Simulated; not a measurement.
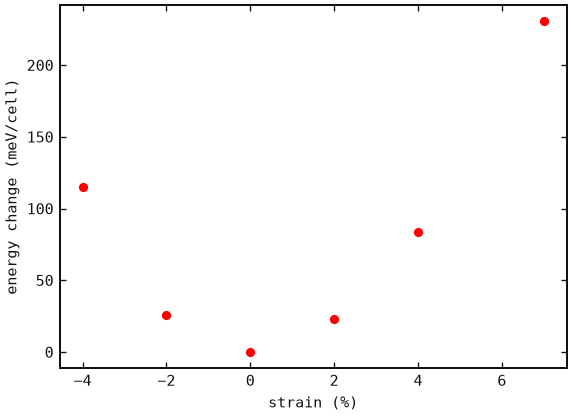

The picture above shows the energy change against strain for Te₂Mo (a slab or sheet, periodic in two directions).

The given structure:
```
CELL_PARAMETERS angstrom
3.44488 0.00000 0.00000
-1.72244 2.98335 0.00000
0.00000 0.00000 32.00000
ATOMIC_POSITIONS crystal
Mo 0.00000 0.00000 0.50000
Te 0.33333 0.66667 0.55867
Te 0.66667 0.33333 0.44133
```

How it was computed, with an electronic-structure code: a free-standing sheet under strain in its plane, atoms relaxed at each strain, energy counts from the given unstrained cell, the sheet is isolated along c, plane waves with PAW datasets, Γ-centred k mesh. Level: PBE with D3(BJ), no spin polarisation.

wave cutoff 420 eV; k mesh 12×12×1; occupations Gaussian; smearing width 0.1 eV; boundary isolated; strain kind biaxial.

**Is the given structure stable along this path?**

Yes: the energy rises on both sides of the starting structure, which is therefore a minimum along this path.

Caveats: xc potential rough in thin density.

Timing: 6 timed runs behind this (inputs of 3 atoms) took 6.4 s to 2.8 min of wall time each (median 2.4 min), on 1 to 2 threads of AMD EPYC 9R45 (Zen 5) or Intel Xeon at 2.5 GHz (Skylake/Cascade Lake). The hosts were shared, and the program was a development build.
